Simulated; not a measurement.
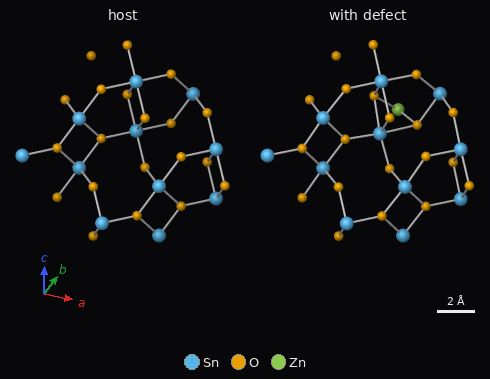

Left: perfect SnO2. Right: the same region with a pair of point defects, after relaxing the atoms in a supercell of 72 sites. A ball-and-stick model of the atoms within 6.0 Å of one point, in a slice 3.4 Å thick across the line of sight, seen from a free direction.

Theory: DFT, PBEsol, PAW, plane waves. (plane-wave cutoff 420 eV; k-point mesh 1 × 1 × 1; mesh shifted by (0.25, 0.25, 0.25); no spin polarisation) Fermi-Dirac smearing of 0.01 eV. A uniform background neutralises the charged cell. The axes drawn are those of the host's conventional cell.

> Which defect is it?

A tin atom is replaced by zinc and an extra tin atom is put between the host's atoms (an interstitial), the two sites 2.5 Å apart.

The charge state of the cell is +2.

> What does the relaxation do around it?

In the host the Sn atom has 6 O at 2.07 Å; the Zn atom ends with 6 O at 1.90 to 2.21 Å. The Sn atom starts at a place that has, in the undisturbed host, about 4 O at 1.90 to 1.91 Å around it and ends with 6 O at 1.99 to 2.23 Å. Of the host's atoms, a tin atom moves furthest from its site, by 0.28 Å. The Zn atom itself moves about 2.38 Å from where it was put, the exact value depending on how a shift of the host is counted. The Sn atom itself moves about 2.24 Å from where it was put, the exact value depending on how a shift of the host is counted.

Limits of the set-up: the cell is charged, on a uniform background, and energies carry no finite-size correction.

Timing: the PBEsol relaxation behind this (73 atoms in its input) took 33 s of wall time on one NVIDIA GB300 GPU, with 8 threads of Arm Neoverse V2. Command: `dft run in.yaml --threads 8 --pin off --max-ram 118750MiB --runs-dir r --events-out ev --progress --plain --backend cuda --devices 0,`. The machine was shared, and the program was a development build.
